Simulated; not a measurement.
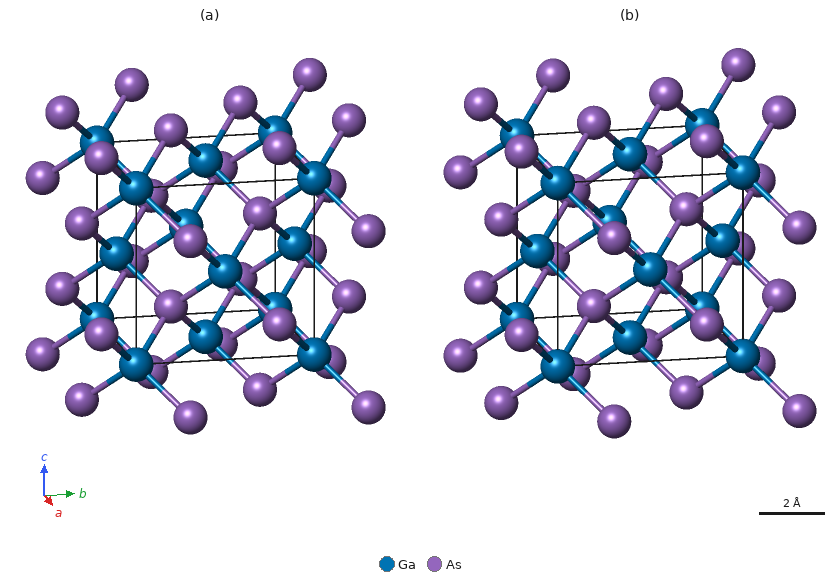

Left: a crystal of GaAs (built on the zincblende type) at its r2SCAN-relaxed geometry. Right: the same structure after one change, at the same scale. Style: ball-and-stick. Shown: the conventional cell (4 times the calculation's cell), slightly off an axis. Lengths and directions refer to the drawn axes.

Method: DFT, r2SCAN with spin-orbit coupling, plane waves, PAW. Settings: plane-wave cutoff 500 eV; k-point mesh 8 × 8 × 8; occupations fermi dirac; smearing width 0.02 eV; spin-orbit.

Q: What distinguishes the right structure from the left one?

A: All lengths are scaled by +4.0 % (volume +12.5 %). The atoms were relaxed with r2SCAN under that strain, and this is a single point on that geometry.

Q: And its effect?

A: It costs 64.1 meV per atom. The pressure goes from 0.0 to −6.4 GPa. All forces vanish by symmetry. Some distances before and after: As–Ga 2.454 → 2.552 Å. The space group stays F-43m (No. 216).

Time and hardware: of two timed runs behind this (inputs of 2 atoms), the shorter needed 3.9 s of wall time and the longer 5.6 s, on one NVIDIA H100 GPU, with 2 threads of AMD EPYC 7R13 (Zen 3). The hosts were shared with other jobs. The program was a development build.
